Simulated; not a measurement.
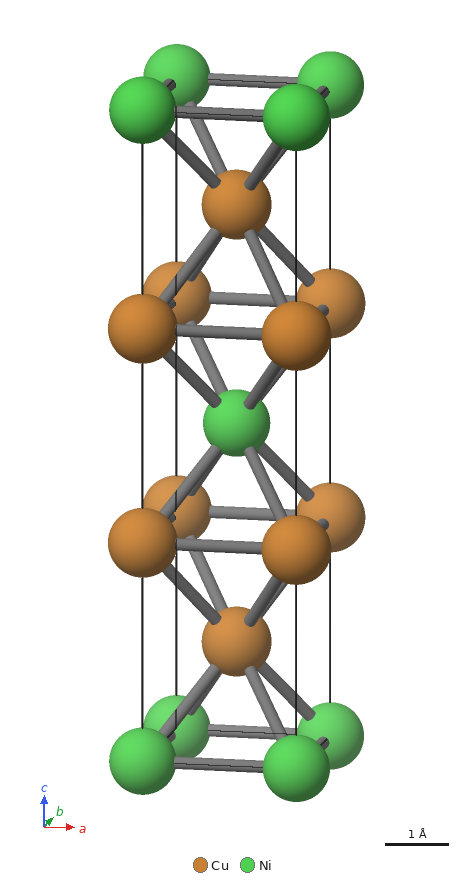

Ball-and-stick model, viewed slightly off an axis. The edges of the conventional unit cell are marked. Cell: a = 2.54 Å, b = 2.54 Å, c = 10.74 Å, α = 90.00°, β = 90.00°, γ = 90.00°.

Its origin is a structure type filled with these elements by a generator (whether the compound takes this form wasn't checked). Earlier steps of the study, as a rule a relaxation of our own, may have changed the cell and positions, so they can lie some per cent off the listed ones. It went into a calculation with the program.

Q: In words:

A: The formula is Cu$_{2}$Ni. Its lattice is body-centred tetragonal, its space group I4/mmm (No. 139). With Z = 2, the cell contains 4 Cu, 2 Ni. The neighbours of Cu are eight Cu and four Ni in a cuboctahedral arrangement (about 2.6 Å to Cu, 2.5 Å to Ni). Ni is coordinated by eight Cu and four Ni in a cuboctahedral arrangement (about 2.5 Å to Cu, 2.5 Å to Ni). The bonds build a three-dimensional framework.

Method used: DFT PBE, scalar-relativistic, plane waves, PAW. It ran with an energy cutoff of 420 eV, k-points about 0.13 Å⁻¹ apart, Gaussian smearing of 0.1 eV, no spin polarisation (a spin-restricted run, not always the ground state).

Q: What is the band gap, if any?

A: No gap: in this calculation bands cross the Fermi level.

Q: Predict the Bader charges.

A: Cu +0.02 e; Ni -0.04 e.

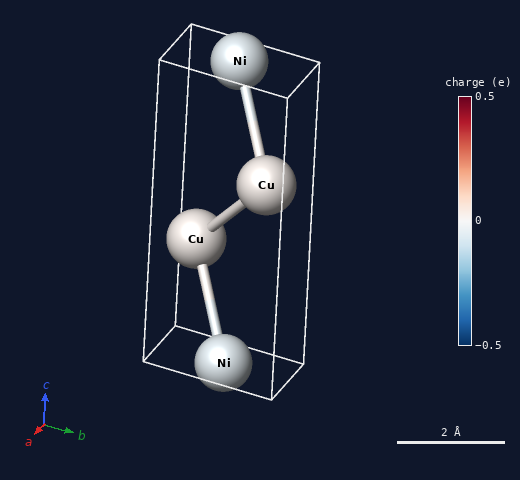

The atoms coloured by those charges. The run's cell of 3 atoms is drawn in a reduced setting, so axes and origin can differ from the first picture.

Q: Has the structure come to rest?

A: Yes. All forces vanish to within 0.01 eV/Å. The pressure is 0.0 GPa, close to zero.

The PBE single point behind this (3 atoms in its input) took 82 s (wall time) on 4 threads of Arm Neoverse N1, with a peak memory of 1.7 GiB. The command was `dft run input.yaml --threads 4 --pin off --max-ram 8192MiB --backend cpu --events-out ev --progress --plain --runs-dir out`. The host was shared with other jobs. The program was a development build.
